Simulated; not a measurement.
System: WSe$_{2}$.

```yaml
crystal:
  lattice:
    - [3.31534, 0.00000, 0.00000]
    - [-1.65767, 2.87117, 0.00000]
    - [0.00000, 0.00000, 6.51920]
  atoms:
    - { symbol: W, position: [0.00000, 0.00000, 0.00000] }
    - { symbol: Se, position: [0.33333, 0.66667, 0.25717] }
    - { symbol: Se, position: [0.66667, 0.33333, 0.74283] }
```

Space group P-3m1; started from the 1T (CdI2) bulk prototype, which need not be the ambient phase.

Computed with DFT, PBEsol, plane waves, PAW.

What can the converged valence pseudo-density and electron localisation function tell about the bonding?

Answer. W–Se (2.54 Å): ρ is about 0.52 e/Å³ halfway; the ELF is about 0.45 at the midpoint.

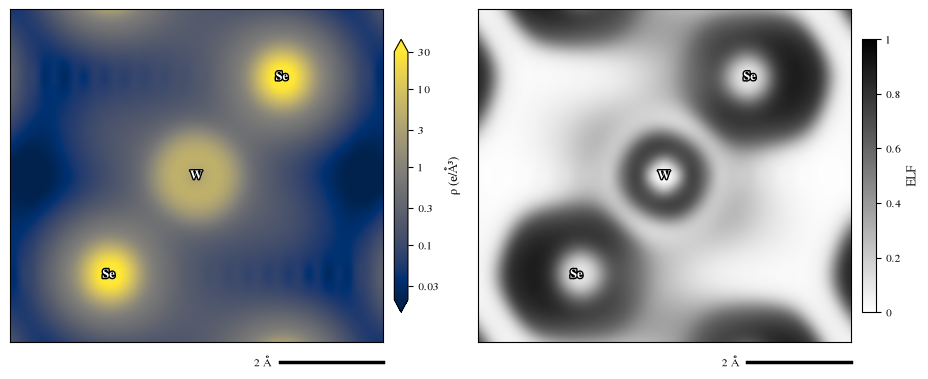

Computed valence pseudo-density and electron localisation function on the (110) plane of the conventional cell, in this order. 

The density is the valence pseudo-density of a PAW calculation; it isn't the true density close to the nuclei.

The PBEsol single point behind this (3 atoms in its input) took 4.1 s of wall time on 4 threads (processor not recorded). Command: `dft run input.yaml --threads 4 --pin off --max-ram 3686MiB --backend cpu --events-out ev --progress --plain --runs-dir out`. The program was a development build.
